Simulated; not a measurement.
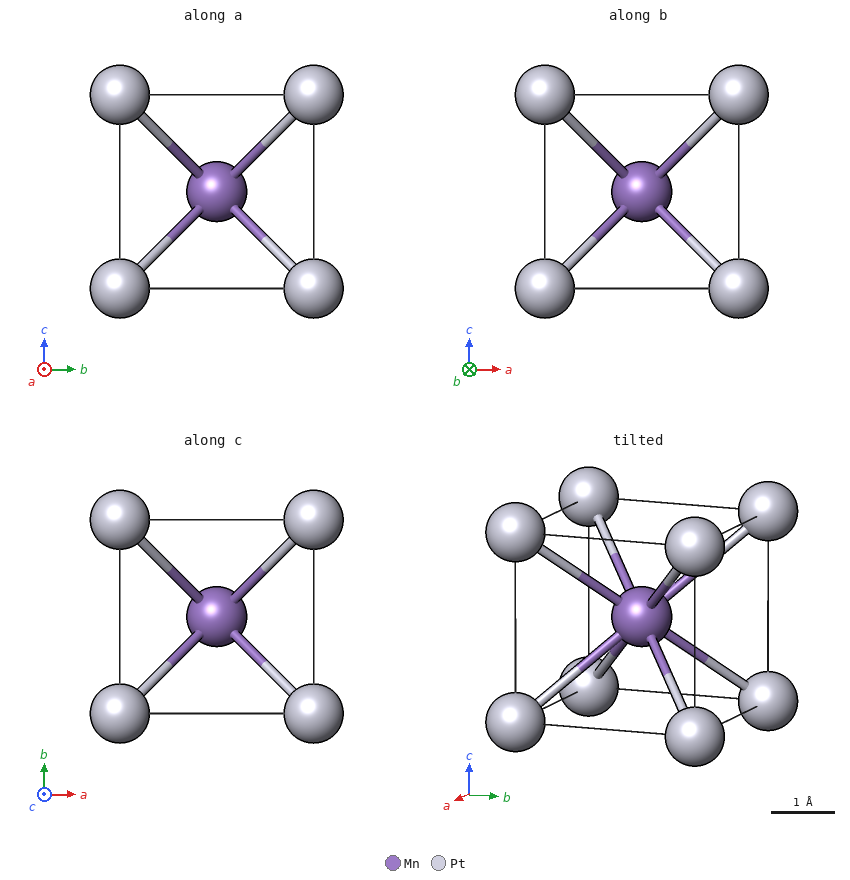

Shown here is a ball-and-stick view of the crystal, taken along the a axis, along the b axis, along the c axis and slightly off an axis. The parallelepiped is the conventional unit cell.

Lattice parameters: a = 3.123 Å, b = 3.123 Å, c = 3.123 Å, α = 90.00°, β = 90.00°, γ = 90.00°.

Question: Give the structure in the form of a table of Wyckoff sites.

Answer: Space group Pm-3m (No. 221).
| atom | site | x | y | z |
| --- | --- | --- | --- | --- |
| Mn | 1b | 0.5000 | 0.5000 | 0.5000 |
| Pt | 1a | 0.0000 | 0.0000 | 0.0000 |

Its origin is a structure type filled with these elements by a generator (whether the compound takes this form wasn't checked). What is shown is the relaxed result from the program, DFT PBE, scalar-relativistic, plane waves, PAW.

Run time: the PBE cell relaxation behind this (2 atoms in its input) took 2.8 min on one thread of Intel Xeon at 2.5 GHz (Skylake/Cascade Lake), with a peak memory of 0.57 GiB. The host was shared, and the program was a development build.
